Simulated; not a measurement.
System: zincblende InAs, space group F-43m (No. 216), 2 atoms in the primitive cell, relaxed with r2SCAN, then under −4 % hydrostatic strain; cubic a = 5.865 Å. Run without spin-orbit coupling: r2SCAN, built-in PAW set, 8×8×8 k mesh, 500 eV cutoff, fixed occupations. Run with it: r2SCAN, built-in PAW set, 8×8×8 k mesh, 500 eV cutoff, Fermi-Dirac smearing of 0.02 eV. Neither carries moments.

Without spin-orbit coupling the direct gap is 0.76 eV at Γ.

Question: What does spin-orbit coupling change near the gap?

Answer: The threefold valence top at Γ (six states with spin) splits into a fourfold level on top and a twofold one 0.35 eV below it, the split-off level. The vertical gap goes from 0.76 to 0.65 eV at Γ. A third of the splitting is 0.12 eV, which accounts for the change at Γ: the fourfold level rises by about that much. The smallest gap over all k points computed narrows from 0.76 eV (valence top at Γ, conduction bottom at Γ) to 0.65 eV.

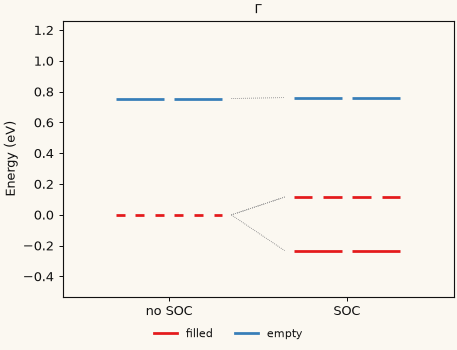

Levels at Γ, each bar one state with spin counted. Zero is the valence top without spin-orbit coupling, and the two sets are aligned on the mean of the six top valence states at Γ.

The PAW data sets were made with another functional. LDA, GGA and most meta-GGA functionals understate gaps.

Run times: of two timed runs behind this (inputs of 2 atoms), the shorter took 3.1 s of wall time and the longer 3.8 s, on 2 threads of AMD EPYC 7R13 (Zen 3), plus one NVIDIA H100 GPU for one of the runs. Among them: r2SCAN single point, 3.8 s on 2 threads. The hosts were shared, so the times are rough. The program was a development build.
